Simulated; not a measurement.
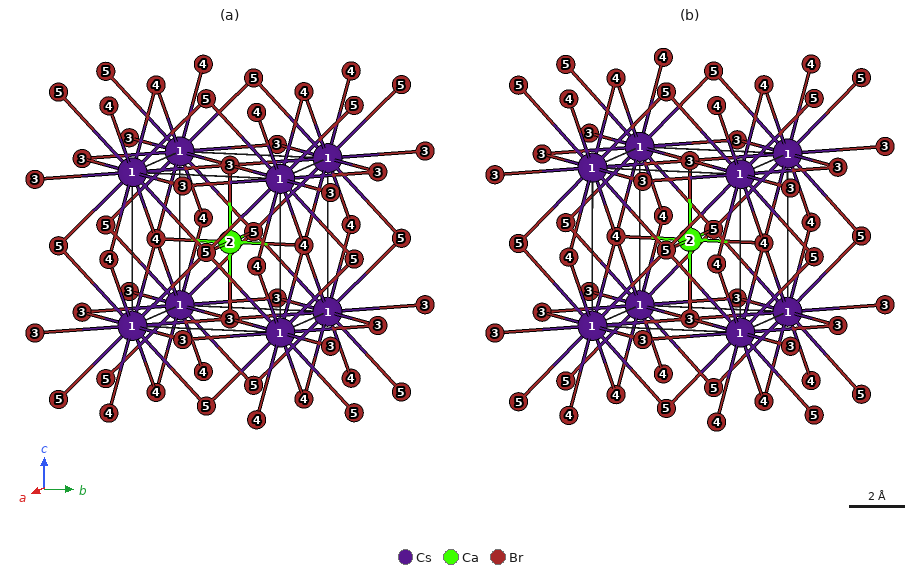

Left: a crystal of CsCaBr₃ (built on the cubic perovskite type) at its r2SCAN-relaxed geometry. Right: the same structure after one change, at the same scale. A ball-and-stick model of the cell of the calculation, seen slightly off an axis.

Theory: DFT, PBE, plane waves, PAW. (plane-wave cutoff 420 eV; k-point mesh 4 × 4 × 4; occupations fermi dirac; smearing width 0.02 eV; no spin polarisation)

What was changed?

The cell is strained by +3.0 % along c and none across it (volume +3.0 %). The atoms were relaxed with r2SCAN under that strain, and this is a single point on that geometry.

And its effect?

The energy changes by less than 1 meV per atom. Pressure: 0.7 GPa before, 0.1 GPa after. The principal stresses (compression positive) are −0.5 GPa along c and 0.4 GPa across it. All forces vanish by symmetry. Some distances before and after: Br–Ca 2.853 → 2.853 to 2.939 Å, Br–Cs 4.035 → 4.035 to 4.096 Å. The space group (tolerance 0.01 Å) goes from Pm-3m (No. 221) to P4/mmm (No. 123).

Cost: of two timed runs behind this (PBE single point; inputs of 5 atoms), the shorter took 2.6 s of wall time and the longer 3.7 s, on 2 threads (processor not recorded). Launch command: `dft run input.yaml --threads 2 --pin off --max-ram 2211MiB --backend cpu --events-out ev --progress --plain --runs-dir out`. The program was a development build.
